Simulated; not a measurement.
SnSe

Input

```
crystal:
  lattice:
    - [0.0795582287, 3.3639842986, 3.3639842986]
    - [3.3639842986, 0.0795582287, 3.3639842986]
    - [3.4435425273, 3.4435425273, 0.0]
  atoms:
    - { symbol: Sn, position: [0.0046718457, 0.0046718457, -0.0046718457] }
    - { symbol: Se, position: [0.2453281543, 0.2453281543, 0.2546718457] }
kpoints:
  mp_grid: { grid: [6, 6, 6] }
  band_path:
    path:
      - [0.0, 0.0, 0.0]
      - [-0.5, -0.5, 0.0]
      - [-0.375, -0.375, 0.25]
      - [-0.375, 0.0, 0.375]
      - [0.0, 0.0, 0.5]
      - [-0.5, -0.25, 0.25]
      - [0.25, 0.46875, -0.28125]
      - [0.0, 0.5, 0.5]
    npoints: 1
hamiltonian:
  xc: pbe
scf:
  occupations: { method: fermi_dirac, width: 0.02 }
  n_extra_bands: 4
output:
  forces: true
  stress: true
  eigenvalues: true
  write_density: true
  write_potential: true
  elf: true
  volumetric_format: npy
```

Run with:

```sh
dft run input.yaml --threads 4 --pin off --max-ram 3686MiB --backend cpu --events-out ev --progress --plain --runs-dir out
```

Below, planes, directions and counts refer to the conventional cell (a = 4.64 Å, b = 4.87 Å, c = 6.73 Å, α = 90.00°, β = 90.00°, γ = 90.00°).

Space group Imm2; started from the zincblende prototype, which need not be the ambient phase; changed on purpose from its base cell (shear xy strain +4.7%).

These are results of DFT, PBE, plane waves, PAW, not measurements.

In a PAW calculation such maps are meaningful between the atoms, not at the nuclei.

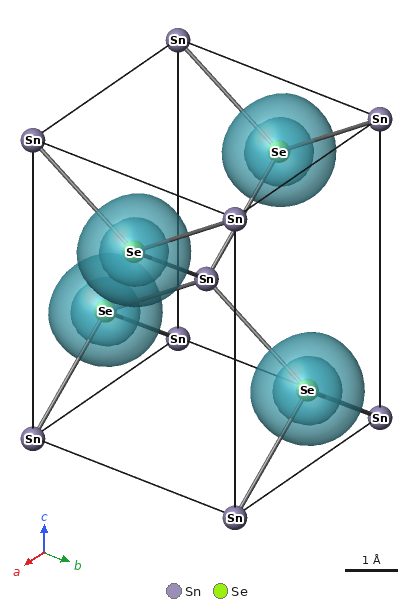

Figure 1. Isosurface of the electron localisation function at 0.75 (cyan), seen at an oblique angle. Only the valence region is drawn (cores and ρ < 0.01 e/Å³ removed). Sticks mark near contacts.

**What do the ELF domains correspond to?**

The ELF exceeds this value in two regions wrapped around Se (the valence shell of each), counted in one cell of 4 atoms. Any copies at cell faces, edges or corners count once. Along the contacts the grid gives the following. Sn–Se (2.90 Å): the ELF is about 0.45 at the midpoint and 0.30 at its lowest between the atoms.

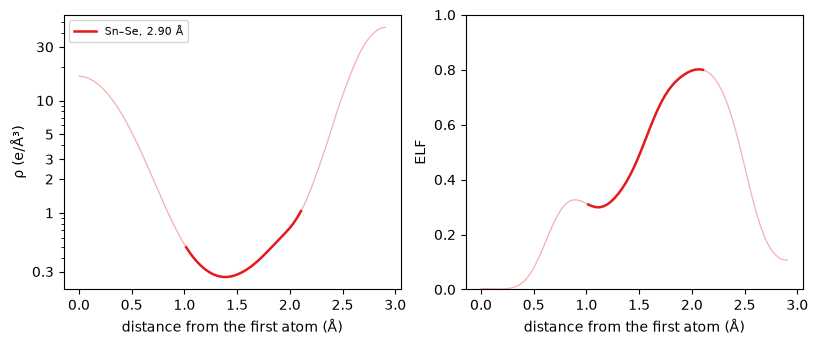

Figure 2. Valence pseudo-density and electron localisation function along straight lines between neighbouring atoms. Thin, pale parts lie inside the atomic spheres.

**What can be read from the curves?**

Sn–Se (2.90 Å): the density is about 0.27 e/Å³ at the midpoint; the ELF is about 0.45 at the midpoint and 0.30 at its lowest between the atoms.

Run time: the PBE single point behind this (2 atoms in its input) took 7 s of wall time on 4 threads (processor not recorded). The program was a development build.
